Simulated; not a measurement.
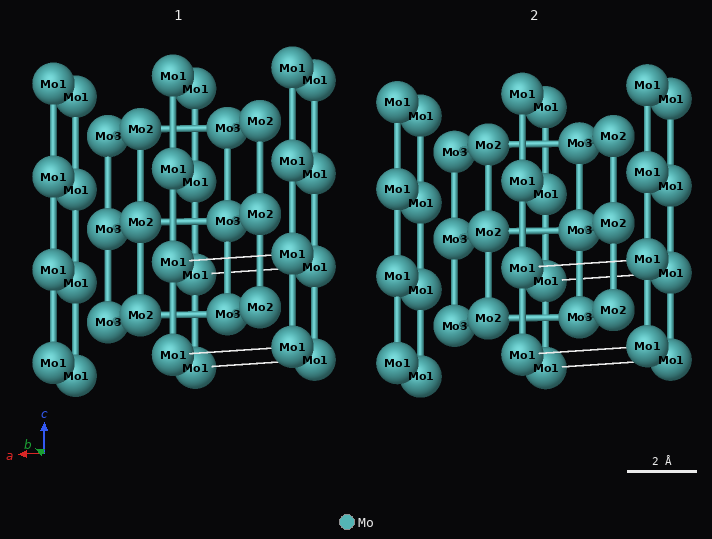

Two geometries of solid Mo (a generated structure, set up in P6/mmm), drawn at one scale. One is the start of a relaxation, the other its converged end. Style: ball-and-stick. Shown: the cell of the calculation, repeated 2 × 1 × 3 with one cell outlined, from a free direction.

Theory: DFT, r2SCAN, plane waves (500 eV) with PAW, scalar-relativistic. Settings: plane-wave cutoff 500 eV; k-point mesh 8 × 8 × 11; occupations fermi dirac; smearing width 0.1 eV; no spin polarisation; cell and atoms relaxed; force threshold 0.01 eV/Å; at most 60 steps.

Which one is relaxed?

Answer. Structure 2 is the relaxed one. Phase: omega (AlB2-type). After 3 accepted moves (5 points after the start) the energy has fallen by 137 meV per atom. All forces vanish by symmetry, so only the cell relaxes. The pressure goes from 5.38 to 0.02 GPa. The line search rejected the trial step at point 2 of the run, counted from 0. The SCF was repeated once at an unchanged geometry on a basis and grid sized afresh for the cell, which shifted the energy by 0.3 meV per atom at most. The atoms keep their places relative to the cell (all moves are under 0.005 Å). Cell: a = b 4.449 → 4.655 Å (+4.6 %), c 2.728 → 2.548 Å (−6.6 %). Volume +2.2 %. Near-neighbour distances that change, for instance: Mo1–Mo1 2.728 → 2.548 Å, Mo2–Mo3 2.569 → 2.688 Å, Mo1–Mo2 2.908 → 2.974 Å. The space group stays P6/mmm (No. 191).

The r2SCAN relaxation behind this (3 atoms in its input) needed 67 s of wall time on one thread of Intel Xeon Platinum 8259CL (Skylake/Cascade Lake). Launch command: `dft run input.yaml --threads 1 --pin off --max-ram 3584MiB --backend cpu --events-out ev --progress --plain --runs-dir out`. The host was shared, and the program was a development build.
